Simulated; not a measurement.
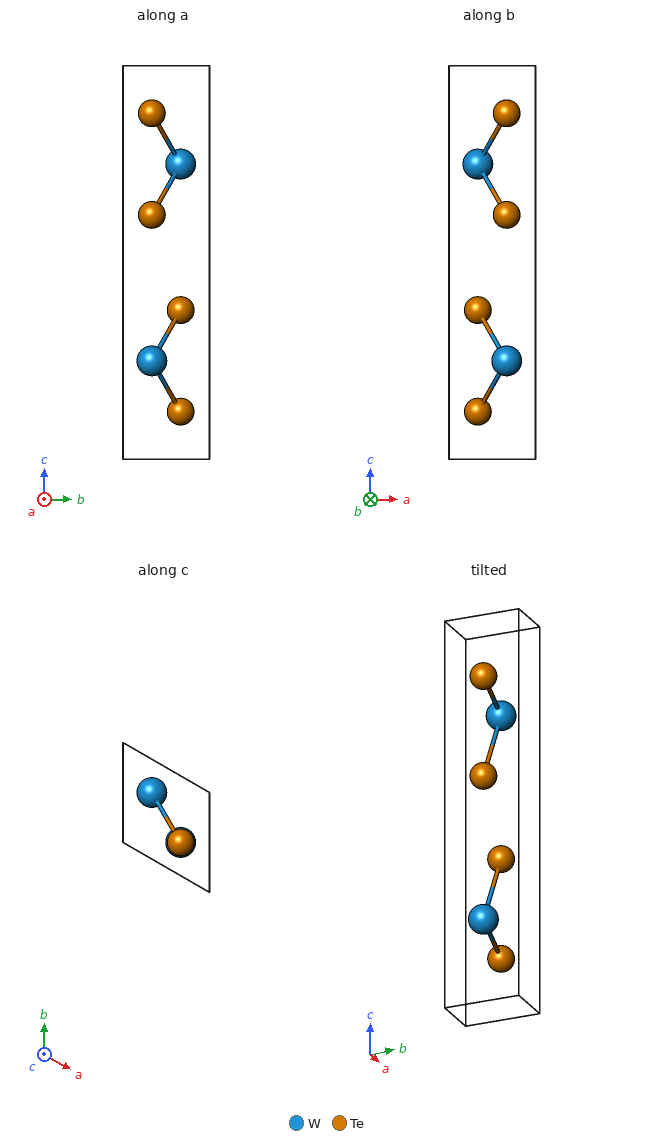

A ball-and-stick rendering, viewed along the a axis, along the b axis, along the c axis and slightly off an axis. The conventional unit cell is outlined; an atom on or near a face, edge or corner is repeated at each equivalent position.

Lattice parameters: a = 3.5298 Å, b = 3.5298 Å, c = 13.9155 Å, α = 90.000°, β = 90.000°, γ = 120.000°.

### Put the structure into a CIF in P1 with every atom of the cell, with free fractional coordinates to two decimals.

```cif
data_structure
_symmetry_space_group_name_H-M 'P 1'
_symmetry_Int_Tables_number 1
_cell_length_a 3.5298
_cell_length_b 3.5298
_cell_length_c 13.9155
_cell_angle_alpha 90.000
_cell_angle_beta 90.000
_cell_angle_gamma 120.000
_cell_volume 150.16
loop_
_atom_site_label
_atom_site_type_symbol
_atom_site_fract_x
_atom_site_fract_y
_atom_site_fract_z
_atom_site_occupancy
W1 W 0.3333 0.6667 0.75 1
W2 W 0.6667 0.3333 0.25 1
Te1 Te 0.3333 0.6667 0.12 1
Te2 Te 0.6667 0.3333 0.62 1
Te3 Te 0.3333 0.6667 0.38 1
Te4 Te 0.6667 0.3333 0.88 1
```

Provenance: a generated cell, made by putting these elements into a known structure type (the compound may or may not exist in this form); not relaxed. A calculation with the program used it as input.

Time and hardware: the run behind this (6 atoms in its input) took 77 s on one thread (processor not recorded). The program was a development build.
